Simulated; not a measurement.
# Ca on Y(0001): change of the work function, part 2 of 6

How does Ca on the hcp site change the work function of Y(0001) as the layer fills?

Plane-wave DFT, PBE, built-in PAW (the session's first sound run).

So far, work function, upper face (eV): step 2 (the clean slab) 3.35.

### 3. The covered slab, k-mesh 4×4×1, coverage 0.111 ML

System of this step: Ca/Y(0001). The cell holds 37 atoms: 36 Y and 1 Ca. Cell: a = 10.950 Å, b = 10.950 Å, c = 29.745 Å, α = 90.0°, β = 90.0°, γ = 60.0°. Vacuum lies along c.

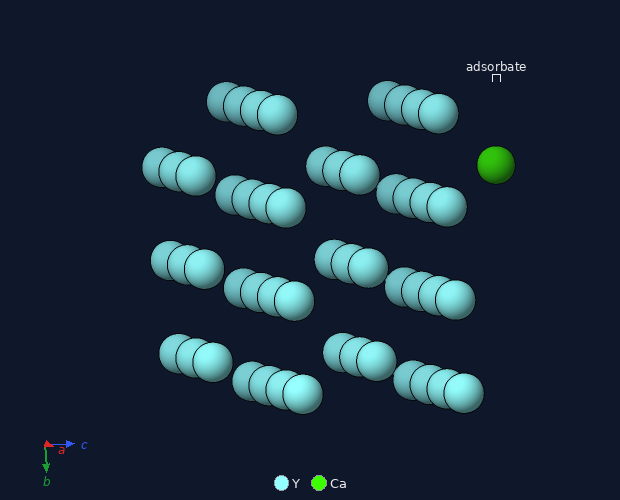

The cell of this step (yttrium teal, calcium green). Some periodic images of atoms are drawn too.

The clean slab as it ended is repeated in the plane and the adsorbate is set on one face; the cell's size fixes the coverage, and the k-mesh shrinks with it to keep the sampling density about even. Adsorbate and upper layers relax, since the dipole depends on the height.

The input, input.yaml:

```yaml
crystal:
  lattice:
    - [10.95, 0.0, 0.0]
    - [5.475, 9.4829781714, 0.0]
    - [0.0, 0.0, 29.7453839657]
  atoms:
    - { symbol: "Y", position: [0.2222222222, 0.2222222222, 0.3025679551] }
    - { symbol: "Y", position: [0.0, 0.0, 0.3989551795] }
    - { symbol: "Y", position: [0.2222222222, 0.2222222222, 0.4962338179] }
    - { symbol: "Y", position: [0.0, 0.0, 0.589392024] }
    - { symbol: "Y", position: [0.2222222222, 0.5555555556, 0.3025679551] }
    - { symbol: "Y", position: [0.0, 0.3333333333, 0.3989551795] }
    - { symbol: "Y", position: [0.2222222222, 0.5555555556, 0.4962338179] }
    - { symbol: "Y", position: [0.0, 0.3333333333, 0.589392024] }
    - { symbol: "Y", position: [0.2222222222, 0.8888888889, 0.3025679551] }
    - { symbol: "Y", position: [0.0, 0.6666666667, 0.3989551795] }
    - { symbol: "Y", position: [0.2222222222, 0.8888888889, 0.4962338179] }
    - { symbol: "Y", position: [0.0, 0.6666666667, 0.589392024] }
    - { symbol: "Y", position: [0.5555555556, 0.2222222222, 0.3025679551] }
    - { symbol: "Y", position: [0.3333333333, 0.0, 0.3989551795] }
    - { symbol: "Y", position: [0.5555555556, 0.2222222222, 0.4962338179] }
    - { symbol: "Y", position: [0.3333333333, 0.0, 0.589392024] }
    - { symbol: "Y", position: [0.5555555556, 0.5555555556, 0.3025679551] }
    - { symbol: "Y", position: [0.3333333333, 0.3333333333, 0.3989551795] }
    - { symbol: "Y", position: [0.5555555556, 0.5555555556, 0.4962338179] }
    - { symbol: "Y", position: [0.3333333333, 0.3333333333, 0.589392024] }
    - { symbol: "Y", position: [0.5555555556, 0.8888888889, 0.3025679551] }
    - { symbol: "Y", position: [0.3333333333, 0.6666666667, 0.3989551795] }
    - { symbol: "Y", position: [0.5555555556, 0.8888888889, 0.4962338179] }
    - { symbol: "Y", position: [0.3333333333, 0.6666666667, 0.589392024] }
    - { symbol: "Y", position: [0.8888888889, 0.2222222222, 0.3025679551] }
    - { symbol: "Y", position: [0.6666666667, 0.0, 0.3989551795] }
    - { symbol: "Y", position: [0.8888888889, 0.2222222222, 0.4962338179] }
    - { symbol: "Y", position: [0.6666666667, 0.0, 0.589392024] }
    - { symbol: "Y", position: [0.8888888889, 0.5555555556, 0.3025679551] }
    - { symbol: "Y", position: [0.6666666667, 0.3333333333, 0.3989551795] }
    - { symbol: "Y", position: [0.8888888889, 0.5555555556, 0.4962338179] }
    - { symbol: "Y", position: [0.6666666667, 0.3333333333, 0.589392024] }
    - { symbol: "Y", position: [0.8888888889, 0.8888888889, 0.3025679551] }
    - { symbol: "Y", position: [0.6666666667, 0.6666666667, 0.3989551795] }
    - { symbol: "Y", position: [0.8888888889, 0.8888888889, 0.4962338179] }
    - { symbol: "Y", position: [0.6666666667, 0.6666666667, 0.589392024] }
    - { symbol: Ca, position: [0.2222222222, 0.2222222222, 0.6974320449] }
kpoints:
  mp_grid: { grid: [4, 4, 1] }
hamiltonian:
  xc: pbe
scf:
  occupations: { method: fermi_dirac, width: 0.1 }
  convergence: { dr2_threshold: 1.0e-08 }
efield:
  axis: 3
  dipole_correction: true
  ramp_position: 0.97
  ramp_width: 0.06
relax:
  f_tol: 0.02
  max_steps: 60
  constraints:
    - { sites: [0, 1, 4, 5, 8, 9, 12, 13, 16, 17, 20, 21, 24, 25, 28, 29, 32, 33] }
output:
  bader: true
  write_potential: true
  write_density: true
  volumetric_format: npy
```

Command:

```sh
$ dft run input.yaml --threads 8 --pin off --max-ram 12288MiB --backend cpu --events-out ev --progress --plain --runs-dir out
```

Numbers of over 12 decimals in the logs are rounded to 6 here.

Output:

```text
[...]
Crystal: 37 atoms, lattice volume = 3088.719 Å³
Basis set: ecut = 420 eV, 60411 PW (Γ), exchange–correlation on 150×150×400 points (8 copies of the dense FFT grid, shifted against one another)
Bands: 244, of which v1, the nominal top of the filled ones, is band 203 counted from 1 (202 counted from 0)
Symmetry: 6 space group operations
[...]
k-points: 4 of 16 (time reversal used)
[...]
SCF iter   1: F=—  HF=-140357.700566 eV  |F-HF|=—  |Δ(HF+E_count)|=         —  Δρ=4.16e-3  dr2=2.46e1  ethr=1.77e-3  p=0.418 e·Å  D=2.45e-2 V/Å  ΔV_dip=-0.73 eV  dr2_dipole=6.95e0  V_vac-E_F(+/−)=2.28/3.01 eV  ⟨swp⟩=12.8  Hψ=5053  notcnv=0
[...]
SCF iter  11: F=-140357.166289 eV  HF=-140357.166289 eV  |F-HF|=2.24e-9  |Δ(HF+E_count)|=   8.53e-8  Δρ=2.43e-7  dr2=4.05e-9  ethr=2.46e-12  p=0.268 e·Å  D=1.57e-2 V/Å  ΔV_dip=-0.47 eV  dr2_dipole=9.35e-11  V_vac-E_F(+/−)=2.90/3.36 eV  ⟨swp⟩=18.2  Hψ=10858  notcnv=0
SCF 1 converged in 11 iterations: F = -140357.166289 eV  dr2 = 4.05e-9
  Residual-converged pass: ⟨swp⟩=1.2  Hψ=993  notcnv=0  max |occ|·‖R‖ = 6.5e-9 eV (tolerance 1.0e-8 eV)  dr2=4.05e-9  dr2_onsite=3.51e-11  max |Δocc| = 6.9e-12
[...]
relax step   1: F+E_penalty+E_count = -140357.16628878 eV  Δ(F+E_penalty+E_count) = +0.000e0 eV  max|allowed force component| = 5.331e-1 eV/Å  Δτ_max = 0.0000 Å  (11 SCF iters, accepted)
[...]
SCF iter  10: F=-140357.264624 eV  HF=-140357.264624 eV  |F-HF|=1.60e-9  |Δ(HF+E_count)|=   2.08e-8  Δρ=1.99e-7  dr2=3.95e-9  ethr=2.46e-12  p=0.264 e·Å  D=1.54e-2 V/Å  ΔV_dip=-0.46 eV  dr2_dipole=5.59e-10  V_vac-E_F(+/−)=2.90/3.36 eV  ⟨swp⟩=14.5  Hψ=8794  notcnv=0
SCF 2 converged in 10 iterations: F = -140357.264624 eV  dr2 = 3.95e-9
relax step   2: F+E_penalty+E_count = -140357.26462431 eV  Δ(F+E_penalty+E_count) = -9.834e-2 eV  max|allowed force component| = 4.308e-1 eV/Å  Δτ_max = 0.1658 Å  (10 SCF iters, accepted)
SCF iter   1: F=—  HF=-140357.318287 eV  |F-HF|=—  |Δ(HF+E_count)|=         —  Δρ=1.05e-3  dr2=2.10e-1  ethr=9.20e-4  p=0.264 e·Å  D=1.54e-2 V/Å  ΔV_dip=-0.46 eV  dr2_dipole=3.95e-3  V_vac-E_F(+/−)=2.91/3.37 eV  ⟨swp⟩=9.8  Hψ=3059  notcnv=0
[...]
SCF iter  10: F=-140357.317523 eV  HF=-140357.317523 eV  |F-HF|=1.28e-9  |Δ(HF+E_count)|=   4.24e-8  Δρ=2.08e-7  dr2=5.90e-9  ethr=2.46e-12  p=0.233 e·Å  D=1.37e-2 V/Å  ΔV_dip=-0.41 eV  dr2_dipole=8.72e-14  V_vac-E_F(+/−)=2.96/3.36 eV  ⟨swp⟩=15.0  Hψ=8997  notcnv=0
SCF 3 converged in 10 iterations: F = -140357.317523 eV  dr2 = 5.90e-9
relax step   3: F+E_penalty+E_count = -140357.31752299 eV  Δ(F+E_penalty+E_count) = -5.290e-2 eV  max|allowed force component| = 8.355e-2 eV/Å  Δτ_max = 0.1969 Å  (10 SCF iters, accepted)
[...]
relax step   4: F+E_penalty+E_count = -140357.32349550 eV  Δ(F+E_penalty+E_count) = -5.973e-3 eV  max|allowed force component| = 3.331e-2 eV/Å  Δτ_max = 0.0603 Å  (9 SCF iters, accepted)
[...]
relax step   5: F+E_penalty+E_count = -140357.32327813 eV  Δ(F+E_penalty+E_count) = +2.174e-4 eV  max|allowed force component| = 3.834e-2 eV/Å  Δτ_max = 0.0288 Å  (9 SCF iters, rejected (line search))
SCF iter   1: F=—  HF=-140357.326280 eV  |F-HF|=—  |Δ(HF+E_count)|=         —  Δρ=3.02e-4  dr2=2.78e-2  ethr=5.55e-5  p=0.235 e·Å  D=1.38e-2 V/Å  ΔV_dip=-0.41 eV  dr2_dipole=4.92e-4  V_vac-E_F(+/−)=2.95/3.36 eV  ⟨swp⟩=8.0  Hψ=2513  notcnv=0
[...]
SCF iter   8: F=-140357.324412 eV  HF=-140357.324412 eV  |F-HF|=2.15e-9  |Δ(HF+E_count)|=   2.08e-8  Δρ=2.29e-7  dr2=4.08e-9  ethr=2.46e-12  p=0.235 e·Å  D=1.38e-2 V/Å  ΔV_dip=-0.41 eV  dr2_dipole=1.44e-10  V_vac-E_F(+/−)=2.95/3.36 eV  ⟨swp⟩=12.2  Hψ=8375  notcnv=0
SCF 6 converged in 8 iterations: F = -140357.324412 eV  dr2 = 4.08e-9
relax step   6: F+E_penalty+E_count = -140357.32441174 eV  Δ(F+E_penalty+E_count) = -9.162e-4 eV  max|allowed force component| = 2.163e-3 eV/Å  Δτ_max = 0.0109 Å  (8 SCF iters, accepted)
NSCF: frozen V_eff on 4 k-points
[...]
SCF converged after 8 iterations
Free energy (F): -140357.324412 eV
[...]
Internal energy: -140354.650597 eV  (E = F + TS)
E sigma→0 (E₀):  -140355.987504 eV
Entropy (-TS):   -2.673815 eV (-72.265 meV/atom)
Fermi energy:    1.844991 eV
Dipole field:    D = 0.013749 V/Å  (p = 0.234692 e·Å, saw-weighted, corrected)
Work function:   Φ+ = 2.9543 eV   Φ− = 3.3633 eV
[...]
--- Forces (eV/Å), atoms counted from 1 ---
  atom   1  Y      0.00000000    -0.00000000     0.17567518
  atom   2  Y     -0.03236676    -0.01868696    -0.15474519
  atom   3  Y      0.00000000    -0.00000000    -0.00069119
  atom   4  Y      0.00164466     0.00094955    -0.00014397
  atom   5  Y     -0.00008307     0.00169246     0.17767986
  atom   6  Y     -0.03365103     0.01942843    -0.21286364
  atom   7  Y     -0.00068149     0.00081036     0.00119506
  atom   8  Y      0.00076771    -0.00044324     0.00004010
  atom   9  Y     -0.00150725    -0.00077429     0.17767986
  atom  10  Y     -0.00000000     0.03737392    -0.15474519
  atom  11  Y     -0.00104254     0.00018501     0.00119506
  atom  12  Y      0.00000000    -0.00189909    -0.00014397
  atom  13  Y      0.00142418    -0.00091817     0.17767986
  atom  14  Y     -0.00000000    -0.03885686    -0.21286364
  atom  15  Y      0.00036105    -0.00099537     0.00119506
  atom  16  Y      0.00000000     0.00088648     0.00004010
  atom  17  Y      0.00000000    -0.00000000     0.18273999
  atom  18  Y      0.03365103     0.01942843    -0.21286364
  atom  19  Y      0.00000000    -0.00000000     0.00086610
  atom  20  Y     -0.00076771    -0.00044324     0.00004010
  atom  21  Y      0.00150725    -0.00077429     0.17767986
  atom  22  Y      0.00941116    -0.00543353    -0.17038570
  atom  23  Y      0.00104254     0.00018501     0.00119506
  atom  24  Y     -0.00030509     0.00017614    -0.00039973
  atom  25  Y     -0.00142418    -0.00091817     0.17767986
  atom  26  Y      0.03236676    -0.01868696    -0.15474519
  atom  27  Y     -0.00036105    -0.00099537     0.00119506
  atom  28  Y     -0.00164466     0.00094955    -0.00014397
  atom  29  Y      0.00008307     0.00169246     0.17767986
  atom  30  Y     -0.00000000     0.01086707    -0.17038570
  atom  31  Y      0.00068149     0.00081036     0.00119506
  atom  32  Y      0.00000000    -0.00035229    -0.00039973
  atom  33  Y      0.00000000    -0.00000000     0.18154888
  atom  34  Y     -0.00941116    -0.00543353    -0.17038570
  atom  35  Y      0.00000000    -0.00000000    -0.00007245
  atom  36  Y      0.00030509     0.00017614    -0.00039973
  atom  37  Ca     0.00000000    -0.00000000     0.00216312
  max |Σ_I F_I| component: 1.52e-5 eV/Å
--- Band table (eV) ---
  k-point 0: bands = [... 199 lower, 1.7548, 1.7548, 1.7606, 1.7615, 1.8369, 1.8369, 1.8512, 1.8512, ... 37 higher]
  k-point 1: bands = [... 199 lower, 1.7566, 1.7662, 1.7994, 1.8002, 1.8478, 1.8938, 1.8998, 1.9174, ... 37 higher]
  k-point 2: bands = [... 199 lower, 1.7683, 1.7996, 1.8092, 1.8179, 1.8430, 1.9250, 1.9535, 1.9703, ... 37 higher]
  k-point 3: bands = [... 199 lower, 1.7827, 1.7868, 1.8267, 1.8352, 1.8382, 1.8578, 1.8897, 1.8974, ... 37 higher]
--- Relaxed structure (6 steps of the walk, 5 accepted, 0 SCFs on fresh bases) ---
  F+E_penalty+E_count = -140357.32441174 eV   max|allowed force component| = 2.163e-3 eV/Å
  atoms:
    - { symbol: Y, position: [0.222222, 0.222222, 0.302568] }
    - { symbol: Y, position: [-1.1111125783211261e-11, -1.111112578321126e-11, 0.398955] }
    - { symbol: Y, position: [0.222222, 0.222222, 0.493165] }
    - { symbol: Y, position: [0.00413152, 0.00413152, 0.592856] }
    - { symbol: Y, position: [0.222222, 0.555556, 0.302568] }
    - { symbol: Y, position: [2.2222224060897133e-11, 0.333333, 0.398955] }
    - { symbol: Y, position: [0.220635, 0.557863, 0.495901] }
    - { symbol: Y, position: [0.00270577, 0.331980, 0.585593] }
    - { symbol: Y, position: [0.222222, 0.888889, 0.302568] }
    - { symbol: Y, position: [-1.1111056519297335e-11, 0.666667, 0.398955] }
    - { symbol: Y, position: [0.220635, 0.888169, 0.495901] }
    - { symbol: Y, position: [0.00413152, 0.658404, 0.592856] }
    - { symbol: Y, position: [0.555556, 0.222222, 0.302568] }
    - { symbol: Y, position: [0.333333, 2.2222210308134437e-11, 0.398955] }
    - { symbol: Y, position: [0.557863, 0.220635, 0.495901] }
    - { symbol: Y, position: [0.331980, 0.00270577, 0.585593] }
    - { symbol: Y, position: [0.555556, 0.555556, 0.302568] }
    - { symbol: Y, position: [0.333333, 0.333333, 0.398955] }
    - { symbol: Y, position: [0.555556, 0.555556, 0.497647] }
    - { symbol: Y, position: [0.331980, 0.331980, 0.585593] }
    - { symbol: Y, position: [0.555556, 0.888889, 0.302568] }
    - { symbol: Y, position: [0.333333, 0.666667, 0.398955] }
    - { symbol: Y, position: [0.557863, 0.888169, 0.495901] }
    - { symbol: Y, position: [0.330620, 0.668023, 0.590285] }
    - { symbol: Y, position: [0.888889, 0.222222, 0.302568] }
    - { symbol: Y, position: [0.666667, -1.111112578321126e-11, 0.398955] }
    - { symbol: Y, position: [0.888169, 0.220635, 0.495901] }
    - { symbol: Y, position: [0.658404, 0.00413152, 0.592856] }
    - { symbol: Y, position: [0.888889, 0.555556, 0.302568] }
    - { symbol: Y, position: [0.666667, 0.333333, 0.398955] }
    - { symbol: Y, position: [0.888169, 0.557863, 0.495901] }
    - { symbol: Y, position: [0.668023, 0.330620, 0.590285] }
    - { symbol: Y, position: [0.888889, 0.888889, 0.302568] }
    - { symbol: Y, position: [0.666667, 0.666667, 0.398955] }
    - { symbol: Y, position: [0.888889, 0.888889, 0.498664] }
    - { symbol: Y, position: [0.668023, 0.668023, 0.590285] }
    - { symbol: Ca, position: [0.222222, 0.222222, 0.683539] }
--- Bader charges: 37 sites ---
  site symbol  charge [e]  shift [e] shared [e]
     0      Y     -0.0909     0.0000    -0.1195
     1      Y      0.2138     0.0000     0.1405
     2      Y      0.1057     0.0000    -0.0437
     3      Y     -0.1439     0.0000    -0.1445
     4      Y     -0.0724     0.0000    -0.1012
     5      Y      0.2004     0.0000     0.0896
     6      Y      0.2195     0.0000     0.1260
     7      Y     -0.1336     0.0000    -0.1513
     8      Y     -0.0725     0.0000    -0.1013
     9      Y      0.2138     0.0000     0.1405
    10      Y      0.2195     0.0000     0.1260
    11      Y     -0.1440     0.0000    -0.1445
    12      Y     -0.0725     0.0000    -0.1013
    13      Y      0.2004     0.0000     0.0896
    14      Y      0.2195     0.0000     0.1260
    15      Y     -0.1337     0.0000    -0.1514
    16      Y     -0.0664     0.0000    -0.0961
    17      Y      0.2004     0.0000     0.0896
    18      Y      0.2841     0.0000     0.2179
    19      Y     -0.1337     0.0000    -0.1514
    20      Y     -0.0725     0.0000    -0.1013
    21      Y      0.1561     0.0000     0.0797
    22      Y      0.2195     0.0000     0.1260
    23      Y     -0.0520     0.0000    -0.0966
    24      Y     -0.0725     0.0000    -0.1013
    25      Y      0.2138     0.0000     0.1405
    26      Y      0.2195     0.0000     0.1260
    27      Y     -0.1439     0.0000    -0.1445
    28      Y     -0.0725     0.0000    -0.1013
    29      Y      0.1561     0.0000     0.0797
    30      Y      0.2195     0.0000     0.1260
    31      Y     -0.0520     0.0000    -0.0966
    32      Y     -0.0597     0.0000    -0.0881
    33      Y      0.1561     0.0000     0.0797
    34      Y     -0.1822     0.0000    -0.1959
    35      Y     -0.0520     0.0000    -0.0966
    36     Ca      0.4250     0.0000     0.4250
  maxima off the nuclei: 20, with 2.0200 electrons
  on the straight line to a nucleus their density falls by 8.2e-6 to 3.7e-3 of itself; PAW files or a low cutoff
  can make one that falls by little (a run on other files and one at a higher cutoff tell): if they did, read the shared
  charge, to which what the maxima have on the atom's side is counted
  estimated error of the sums over rays = 8.3e-4 e
```

Wall time 19 min (8 threads of Arm Neoverse N1, shared host); peak memory 9.6 GiB; 1.7 h of CPU time.

Relaxation path:

```csv
step,energy less that of the first step (eV),largest force component (eV/Å)
1,0.0000,0.5331
2,-0.0983,0.4308
3,-0.1512,0.0836
4,-0.1572,0.0333
5,-0.1570,0.0383
6,-0.1581,0.0022
```

Relaxation step 5 was tried and not accepted.

Forces are held to the 6 operations that the run works with; a distortion that breaks them can't arise in this run.

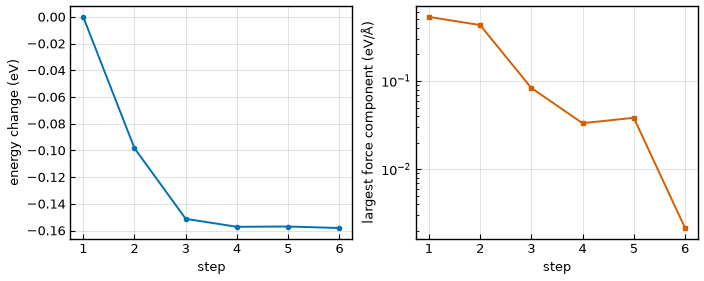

Energy and largest force along the relaxation.

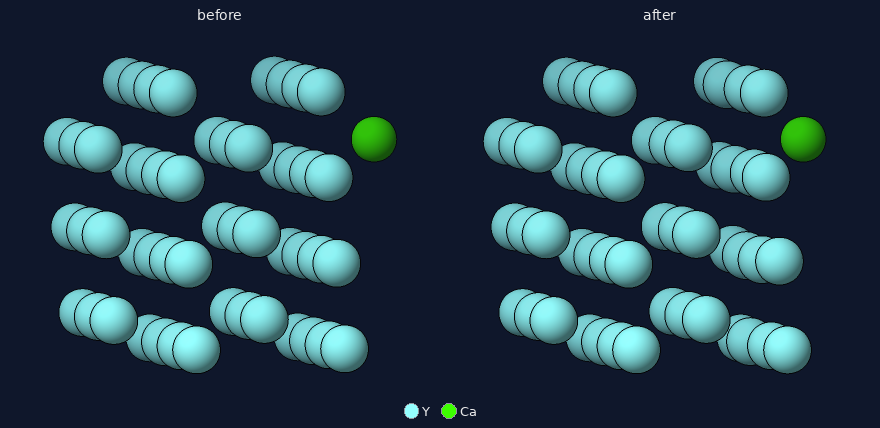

The structure before and after the relaxation, drawn at the same scale.

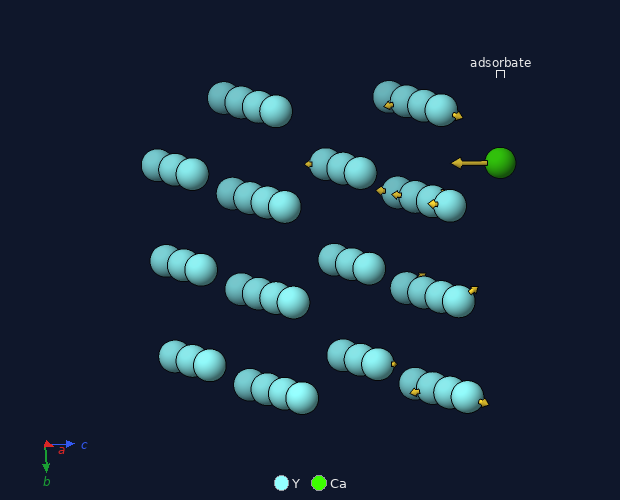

Displacements in the relaxation, exaggerated; the longest in the cell stands for 0.41 Å. Some periodic images of atoms are drawn too.

The atoms that moved most (Å):

```csv
atom,dx,dy,dz,length
Ca37,0.000,0.000,-0.413,0.413
Y12,0.000,-0.078,0.103,0.129
Y4,0.068,0.039,0.103,0.129
Y28,-0.068,0.039,0.103,0.129
Y8,0.022,-0.013,-0.113,0.116
Y16,0.000,0.026,-0.113,0.116
Y20,-0.022,-0.013,-0.113,0.116
Y3,0.000,0.000,-0.091,0.091
```

Final coordinates:

```
Y Ca
1.0
    10.95000    0.00000    0.00000
     5.47500    9.48298    0.00000
     0.00000    0.00000   29.74538
Y Ca
36 1
Direct
  0.22222 0.22222 0.30257
  0.00000 0.00000 0.39896
  0.22222 0.22222 0.49316
  0.00413 0.00413 0.59286
  0.22222 0.55556 0.30257
  0.00000 0.33333 0.39896
  0.22063 0.55786 0.49590
  0.00271 0.33198 0.58559
  0.22222 0.88889 0.30257
  0.00000 0.66667 0.39896
  0.22063 0.88817 0.49590
  0.00413 0.65840 0.59286
  0.55556 0.22222 0.30257
  0.33333 0.00000 0.39896
  0.55786 0.22063 0.49590
  0.33198 0.00271 0.58559
  0.55556 0.55556 0.30257
  0.33333 0.33333 0.39896
  0.55556 0.55556 0.49765
  0.33198 0.33198 0.58559
  0.55556 0.88889 0.30257
  0.33333 0.66667 0.39896
  0.55786 0.88817 0.49590
  0.33062 0.66802 0.59029
  0.88889 0.22222 0.30257
  0.66667 0.00000 0.39896
  0.88817 0.22063 0.49590
  0.65840 0.00413 0.59286
  0.88889 0.55556 0.30257
  0.66667 0.33333 0.39896
  0.88817 0.55786 0.49590
  0.66802 0.33062 0.59029
  0.88889 0.88889 0.30257
  0.66667 0.66667 0.39896
  0.88889 0.88889 0.49866
  0.66802 0.66802 0.59029
  0.22222 0.22222 0.68354
```

This step gave:

| Property | Result |
| --- | --- |
| energy at zero smearing | -140355.9875 eV |
| work function, upper face | 2.954 eV |
| work function, lower face | 3.363 eV |
| dipole along the normal | 0.2347 e·Å |
| step between the vacuum levels | -0.4090 eV |

Running mean over 2.867 Å of the planar mean; the ramp of the sawtooth is left out. Electron's electrostatic potential energy less the Fermi level against z:

```csv
z (Å),electron's electrostatic potential energy less the Fermi level (eV)
4,3.36
6,3.02
8,-4.08
10,-5.57
12,-5.48
14,-5.44
16,-5.89
18,-5.50
20,1.64
22,2.67
24,2.95
26,2.95
```

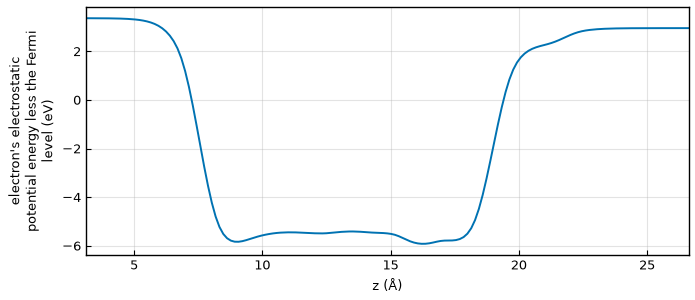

Electron's electrostatic potential energy less the Fermi level against z.

The relaxation took 6 steps and lowered the energy by 0.16 eV; the largest force on the free atoms ends at 0.0022 eV/Å.

The covered face has 2.95 eV, -0.40 eV against the clean one; the bare back face has moved by -0.00 eV, a measure of how thin the slab is.

[end of part 2 of 6]

[Logs are printed without paths, hosts, clocks, repeated set-up lines and the standing remarks that a program may print on its own settings, such as how far it seeks lower states.]

[Hosts, paths, dates, database ids (printed as entryN), source tags and the programs' standing remarks are cut or masked in the printed files.]

[Maps of the electrostatic potential energy from the program leave out the sawtooth potential of an applied field or a dipole correction, so their vacuum need not be flat; planar profiles and work functions include it.]
